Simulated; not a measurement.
A series of calculations on Cu16Ga15BaSe32

Part 1: Relaxation

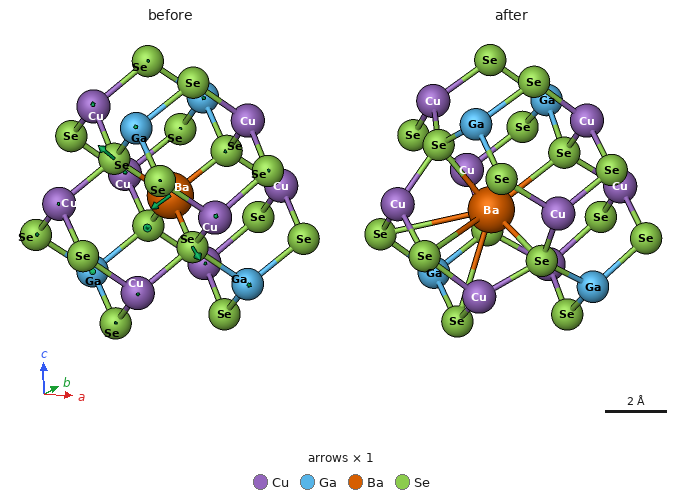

The structure of a defect cell of composition Cu$_{16}$Ga$_{15}$BaSe$_{32}$ (cell charge −1) before (left) and after (right) a relaxation, at one scale. The green arrows give the displacements, at their true length.

The picture is a ball-and-stick view of the atoms within 5.0 Å of the atom that moves most (axes of the cell of the calculation (origin shifted)), seen slightly off an axis.

Method: DFT, PBEsol, PAW, plane waves. Set-up: plane-wave cutoff 420 eV; k-point mesh 1 × 1 × 1; mesh shifted by (0.25, 0.25, 0.25); no spin polarisation; atoms relaxed in a fixed cell; force threshold 0.03 eV/Å; at most 80 steps.

What changed between the two?

The largest move is that of the Ba atom, 0.85 Å roughly along [−1 −1 −1]. Largest moves by element: Ba 0.85 Å, Se 0.78 Å, Ga 0.25 Å, Cu 0.19 Å. The cell stays as it was. Near-neighbour distances that change, for instance: Ba–Se 4.656 → 3.842 Å, Ba–Se 4.537 → 3.756 Å, Ba–Se 2.407 → 3.125 Å, Ba–Se 4.585 → 3.869 Å. New near contacts form, among them: Ba–Se (4.54 → 3.76 Å), Ba–Se (4.66 → 3.84 Å). Among the angles between lasting bonds that change: Cu–Se–Ba 110.7° → 77.0°, Cu–Se–Ba 109.5° → 78.4°, Ga–Se–Ba 107.2° → 82.2°. After 10 geometry steps the energy has fallen by 6.870 eV per cell of the calculation. Largest force component: 4.8 eV/Å at the start, 0.024 eV/Å at the end. Cost: 15 s on 1 × NVIDIA GB200 with 8 threads of Arm Neoverse-V2, peak memory 2.2 GiB.

Limits of the set-up: the cell is charged, on a uniform background, and energies carry no finite-size correction.

Part 2: Relaxation

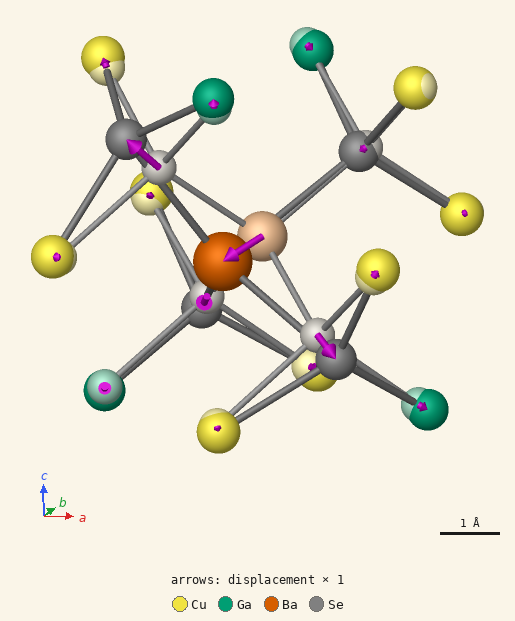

A relaxation of a defect cell of composition Cu16Ga15BaSe32. The starting structure is drawn faded, the final one solid; purple arrows show the displacements, at their true length.

A ball-and-stick model of the atoms within 4.2 Å of the atom that moves most (axes of the cell of the calculation (origin shifted)), seen slightly off an axis.

These are results of DFT, PBEsol, PAW, plane waves, not measurements. Settings: plane-wave cutoff 420 eV; k-point mesh 1 × 1 × 1; mesh shifted by (0.25, 0.25, 0.25); collinear spin; atoms relaxed in a fixed cell; force threshold 0.03 eV/Å; at most 80 steps.

### Describe the change and its energy.

The largest moves, 0.85 Å, are those of Ba and Se atoms. By element the largest moves are Ba 0.85 Å, Se 0.84 Å, Ga 0.25 Å, Cu 0.18 Å. The cell stays as it was. Among the contacts that change: Ba–Se 2.407 → 3.124 Å, Ba–Cu 3.941 → 3.319 Å, Ba–Se 2.397 → 2.940 Å, Ba–Se 2.392 → 2.924 Å. Among the angles between lasting bonds that change: Cu–Se–Ba 110.7° → 76.6°, Cu–Se–Ba 109.5° → 79.0°, Ga–Se–Ba 107.2° → 81.6°. Over 12 geometry steps the energy falls by 6.955 eV per cell of the calculation. The largest force component goes from 4.7 to 0.014 eV/Å. The run took 24 s on 1 × NVIDIA GB200 with 8 threads of Arm Neoverse-V2, peak memory 2.3 GiB.

Part 3: Defect

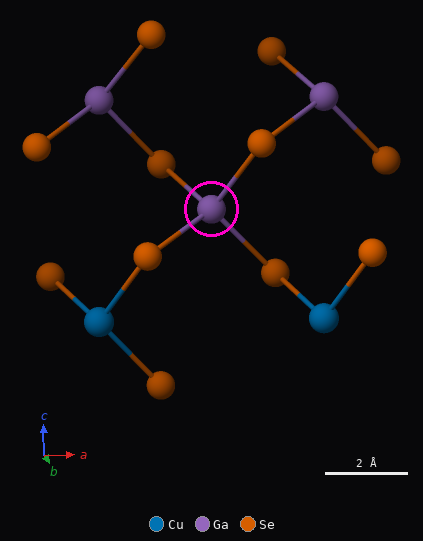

Perfect GaCuSe₂. A ball-and-stick model of the atoms within 5.4 Å of one point, in a slice 4.2 Å thick across the line of sight, seen from a free direction.

These are results of DFT, PBEsol, PAW, plane waves, not measurements. Set-up: plane-wave cutoff 420 eV; k-point mesh 1 × 1 × 1; mesh shifted by (0.25, 0.25, 0.25); no spin polarisation. Fermi-Dirac smearing of 0.01 eV. A uniform background neutralises the charged cell. The axes drawn are those of the host's conventional cell.

A gallium atom is replaced by barium at the ringed place, in charge state −1. The supercell has 64 sites, and the atoms are relaxed at the host's cell.

How do the neighbours respond?

Answer. In the host the Ga atom has 4 Se at 2.43 Å; the Ba atom ends with 4 Se at 2.92 to 3.13 Å, 2 Cu at 3.33 to 3.38 Å. Of the host's atoms, a selenium atom moves furthest from its site, by 0.76 Å. The Ba atom itself moves about 0.88 Å from where it was put, the exact value depending on how a shift of the host is counted.

The relaxed defect, seen from the same direction:

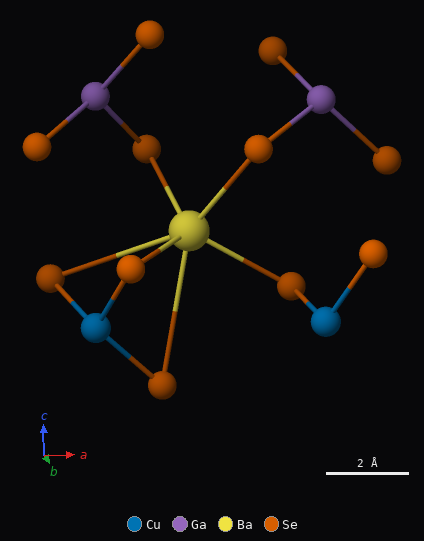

Limits of the set-up: the cell is charged, on a uniform background, and energies carry no finite-size correction.
